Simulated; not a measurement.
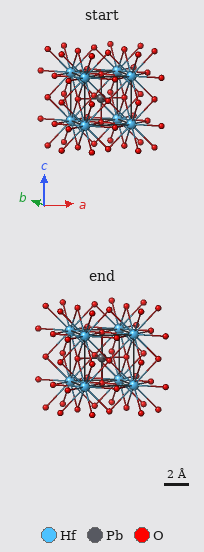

The structure of a crystal of HfPbO3 (a generated structure, set up in Pm-3m) (coarse preliminary run) before (top) and after (bottom) a relaxation, at one scale.

A ball-and-stick model of the cell of the calculation, seen slightly off an axis.

Computed with DFT PBE, scalar-relativistic, plane waves, PAW. Settings: plane-wave cutoff 420 eV; k-point mesh 4 × 4 × 4; occupations gaussian; smearing width 0.1 eV; no spin polarisation; cell and atoms relaxed; force threshold 0.04 eV/Å; at most 70 steps.

Q: What changed between the two?

A: Over 3 accepted moves (5 points after the start) the energy falls by 160 meV per atom. All forces vanish by symmetry, so only the cell relaxes. The pressure goes from 25.23 to 0.18 GPa. The SCF was repeated twice at an unchanged geometry on a basis and grid sized afresh for the cell, which shifted the energy by 14.4 meV per atom at most. No atom moves by more than 0.005 Å relative to the cell. The drawn cell changes as follows: a = b = c 4.056 → 4.275 Å (+5.4 %); the volume changes by +17.1 %. Near-neighbour distances that change, for instance: Hf–O 2.868 → 3.023 Å, O–Pb 2.028 → 2.138 Å. The space group stays Pm-3m (No. 221). Cost: 22 s on 1 thread of Intel(R) Xeon(R) Processor @ 2.70GHz, on a shared host, peak memory 0.4 GiB.

Limits of the set-up: the k-point mesh is coarse for a cell with partly filled bands.
